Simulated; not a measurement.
## Electronic structure of LaN in real space

Input

```
crystal:
  lattice:
    - [3.1719086173, 0.0, 0.0]
    - [0.0, 3.1719086173, 0.0]
    - [0.0, 0.0, 3.1719086173]
  atoms:
    - { symbol: La, position: [0.0, 0.0, 0.0] }
    - { symbol: "N", position: [0.5, 0.5, 0.5] }
basis:
  ecutwfc: 420
kpoints:
  mp_grid: { grid: [18, 18, 18] }
  band_path:
    path:
      - [[0.0, 0.0, 0.0], [0.0, 0.5, 0.0], [0.5, 0.5, 0.0], [0.0, 0.0, 0.0], [0.5, 0.5, 0.5], [0.0, 0.5, 0.0]]
      - [[0.5, 0.5, 0.5], [0.5, 0.5, 0.0]]
    npoints: 14
hamiltonian:
  xc: pbe
scf:
  occupations: { method: gaussian, width: 0.1 }
  n_extra_bands: 6
output:
  forces: true
  stress: true
  eigenvalues: true
  populations: true
  dos: { projected: true, de: 0.02, nscf_kmesh: { grid: [22, 22, 22] } }
  bader: true
  write_density: true
  write_potential: true
  elf: true
  volumetric_format: npy
```

Command:

```sh
dft run input.yaml --threads 1 --pin off --max-ram 2048MiB --backend cpu --events-out ev --progress --plain --runs-dir out
```

Below, planes, directions and counts refer to the conventional cell (a = 3.17 Å, b = 3.17 Å, c = 3.17 Å, α = 90.00°, β = 90.00°, γ = 90.00°).

Space group Pm-3m; a structure generated by program, which may or may not match a known phase.

All numbers below come from DFT PBE, scalar-relativistic, plane waves, PAW.

The density is the valence pseudo-density of a PAW calculation; it isn't the true density close to the nuclei.

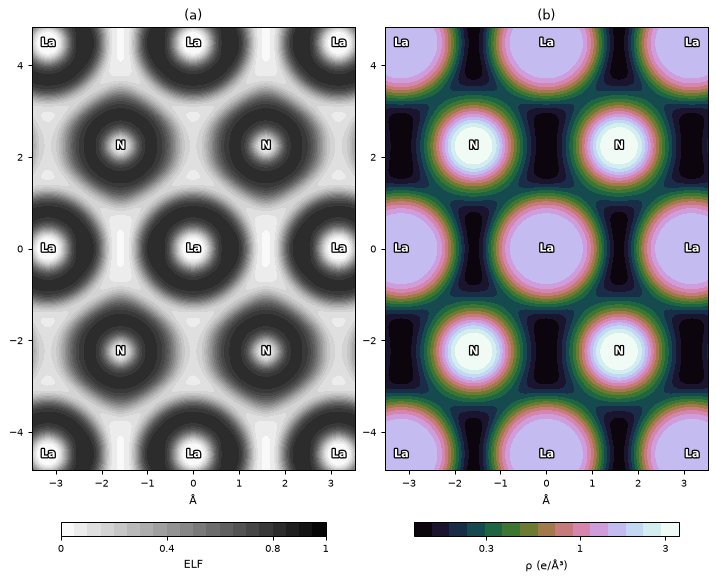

Figure 1. (a) electron localisation function; (b) valence electron density on the (11̄0) plane of the conventional cell.

**What does the map show?**

Atoms in the plane: La and N.
La–N (2.75 Å): ρ is about 0.27 e/Å³ halfway; the ELF is about 0.20 at the midpoint: no shared electron pair shows on this line.
Between the atoms the lowest density in this plane is 0.12 e/Å³.
The features right at La lie inside the PAW spheres, where the map follows smoothed inner orbitals and isn't to be read closely.

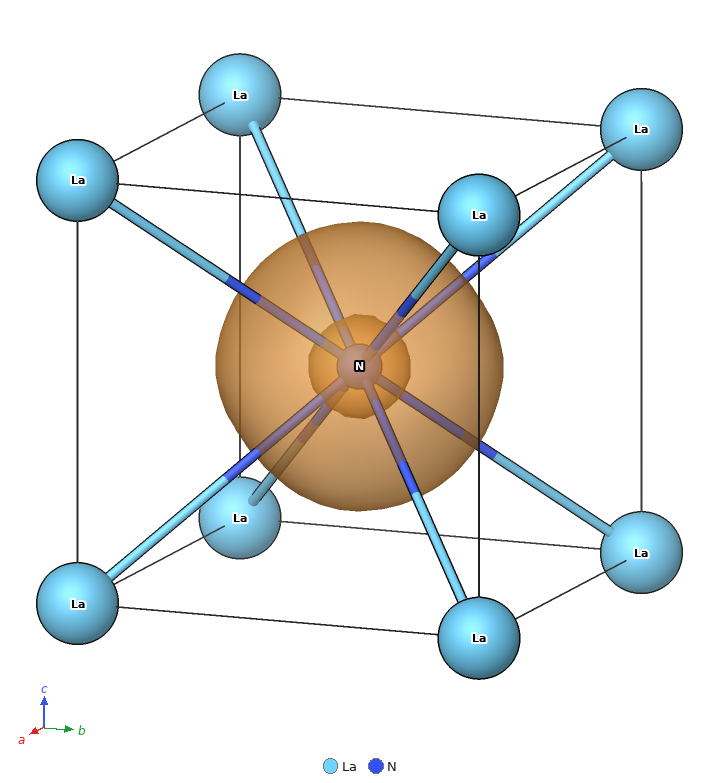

Figure 2. Isosurface of the electron localisation function at 0.6 (orange), seen slightly off an axis. Core shells and regions of very low density are left out. Sticks mark near contacts.

**Identify the bonds, lone pairs and shells in this picture.**

The ELF exceeds this value in one region wrapped around N (its valence shell), counted in one cell of 2 atoms. Any copies at cell faces, edges or corners count once.

**Metal or insulator at this level of theory?**

It has no gap at the Fermi level in this calculation.

**Which way does charge flow, and how much by Bader's partition?**

Electrons move from La towards N. Bader charges: La +1.64 and N −1.64 e.

The PBE single point behind this (2 atoms in its input) took 22 s of wall time on one thread of Arm Neoverse V1, with a peak memory of 0.38 GiB. The host was shared with other jobs. The program was a development build.
